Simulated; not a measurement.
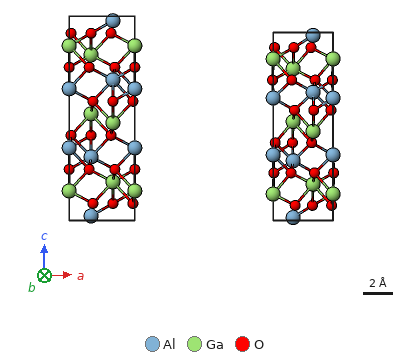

Two geometries of crystalline AlGaO₃ (a generated structure, set up in R-3) (coarse preliminary run), drawn at one scale. One is the start of a relaxation, the other its converged end. The picture is a ball-and-stick view of the conventional cell (3 times the calculation's cell), seen along the b axis. Lengths and directions refer to the drawn axes.

All numbers below come from DFT PBE, scalar-relativistic, plane waves, PAW. Settings: plane-wave cutoff 420 eV; k-point mesh 6 × 6 × 6; occupations gaussian; smearing width 0.1 eV; no spin polarisation; cell and atoms relaxed; force threshold 0.04 eV/Å; at most 70 steps.

**Which one is relaxed?**

The right one is the relaxed one. The energy falls by 389 meV per atom in 7 accepted moves (9 points after the start). Largest force component: 0.59 eV/Å at the start, 0.0078 eV/Å at the end. The pressure goes from −31.99 to 0.00 GPa. The SCF was repeated twice at an unchanged geometry on a basis and grid sized afresh for the cell, which shifted the energy by 3.8 meV per atom at most. The largest moves relative to the cell, 0.088 Å, are those of Al atoms. By element the largest moves are Al 0.088 Å, O 0.062 Å, Ga 0.053 Å. The volume changes by −23.4 %, with a = b 5.402 → 4.928 Å (−8.8 %), c 14.565 → 13.404 Å (−8.0 %). Among the contacts that change: Al–O 2.252 → 1.976 Å, Al–O 2.083 → 1.891 Å, Ga–O 2.083 → 1.934 Å, Ga–O 2.252 → 2.128 Å. Among the angles between lasting bonds that change: O–Al–O 78.6° → 82.3°, O–Al–O 162.1° → 165.7°, O–Ga–O 78.6° → 75.4°. The space group stays R-3 (No. 148).

Cost: the PBE cell relaxation behind this (10 atoms in its input) took 2 min of wall time on one thread of Intel Xeon Platinum 8259CL (Skylake/Cascade Lake), with a peak memory of 0.56 GiB. The command was `dft run input.yaml --threads 1 --pin off --max-ram 2560MiB --backend cpu --events-out ev --progress --plain --runs-dir out`. The host was shared, so the time is rough. The program was a development build.
